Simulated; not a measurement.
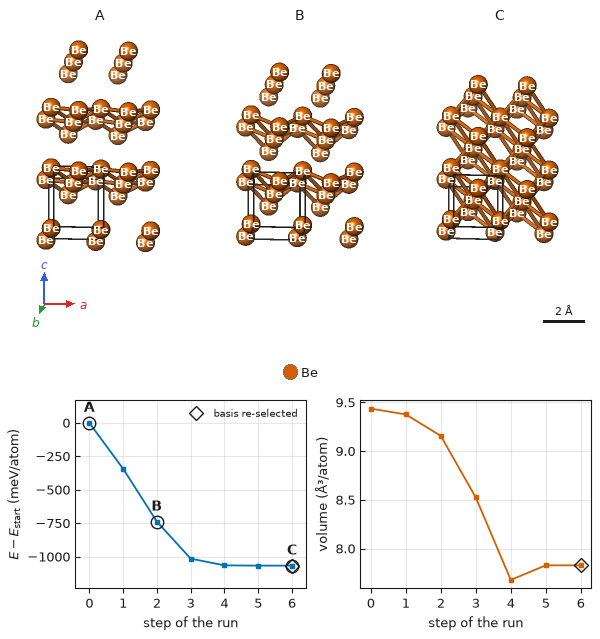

Frames of a relaxation of crystalline Be (a generated structure, set up in P4/nmm) (coarse preliminary run), marked on the history of the run. The picture is a ball-and-stick view of the cell of the calculation, repeated 2 × 2 × 3 with one cell outlined, seen from a free direction.

These are results of an electronic-structure code, DFT PBE, scalar-relativistic, plane waves, PAW, not measurements. Settings: plane-wave cutoff 420 eV; k-point mesh 8 × 8 × 6; occupations gaussian; smearing width 0.1 eV; no spin polarisation; cell and atoms relaxed; force threshold 0.04 eV/Å; at most 70 steps.

### What happens along the run?

The energy falls by 1067 meV per atom in 5 accepted moves (6 points after the start). Largest force component: 2.7 eV/Å at the start, 0.002 eV/Å at the end. Pressure: 29.53 GPa at the start and −0.01 GPa at the end. At 1 point the geometry stayed and the basis and grid were re-selected for the new cell (energy shift of 0.2 meV per atom at most each time). The largest moves relative to the cell, 0.48 Å, are those of Be atoms. Cell: a = b 2.474 → 2.434 Å (−1.6 %), c 3.083 → 2.643 Å (−14.3 %). Volume −17.0 %. Near-neighbour distances that change, for instance: Be–Be 3.177 → 2.170 Å, Be–Be 1.802 → 2.170 Å. New near contacts form: Be–Be (3.18 → 2.17 Å). Among the angles between lasting bonds that change: Be–Be–Be 152.3° → 104.9°, Be–Be–Be 86.7° → 68.2°. The space group (tolerance 0.01 Å) goes from P4/nmm (No. 129) to I4/mmm (No. 139). Cost: 3.9 s on 1 thread of Arm Neoverse V2 (shared host), peak memory 0.26 GiB. Energy changes below include the shifts from bases selected anew. From step 0 to 2: Be atoms move most (0.25 Å), volume −3.0 %, energy −738 meV per atom. From step 2 to 6: Be atoms move most (0.24 Å), volume −14.5 %, energy −329 meV per atom.

```
step  E − E(0), meV/atom  largest force component, eV/Å  pressure, GPa  volume, Å³/atom                      note
   0                0.00                         2.6746          29.53            9.437                          
   1             -342.88                         2.4724          14.64            9.377                          
   2             -737.93                         1.8366          -2.34            9.157                          
   3            -1014.25                         0.7718          -7.84            8.525                          
   4            -1064.70                         0.1624           2.55            7.679                          
   5            -1066.74                         0.0021           0.02            7.829                          
   6            -1066.57                         0.0020          -0.01            7.829  same geometry, new basis
```
